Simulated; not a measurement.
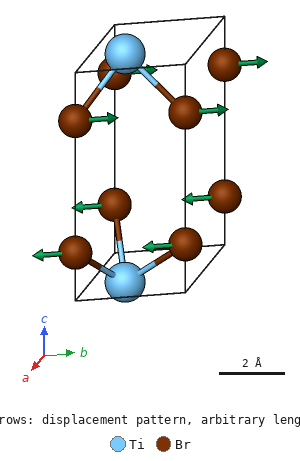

The lowest optical mode of solid TiBr$_{2}$ (a generated structure), space group P-6m2 (No. 187), at the zone centre. The green arrows give the relative displacements of the atoms. Style: ball-and-stick. Shown: the cell of the calculation, from a free direction.

All numbers below come from DFT PBE, scalar-relativistic, plane waves, PAW. Settings: plane-wave cutoff 420 eV; k-point mesh 12 × 12 × 4; occupations fixed; no spin polarisation.

Frequencies are those without the non-analytic (LO–TO) term.

**Is this crystal at a minimum with respect to the drawn distortion?**

Yes: this softest mode has a real frequency, and so have all others here. That speaks for this wave vector alone: the rest of the zone isn't judged here. This is the E″ mode (doubly degenerate; one member of the set is drawn) at 116 cm⁻¹, the lowest optical level, Raman-active by symmetry. The Ti atoms stay at rest; atoms of one kind move against one another, with no net shift of their sublattice.

Limits of the set-up: without a dispersion correction the spacing of layers or molecules that only dispersion holds together is unreliable.

Time and hardware: the PBE phonon run behind this took 5.6 min (wall time) on one thread of Arm Neoverse V2, with a peak memory of 1.2 GiB. The command was `dft run input.yaml --threads 1 --pin off --max-ram 2560MiB --backend cpu --events-out ev --progress --plain --runs-dir out`. The host was shared, so the time is rough. The program was a development build.
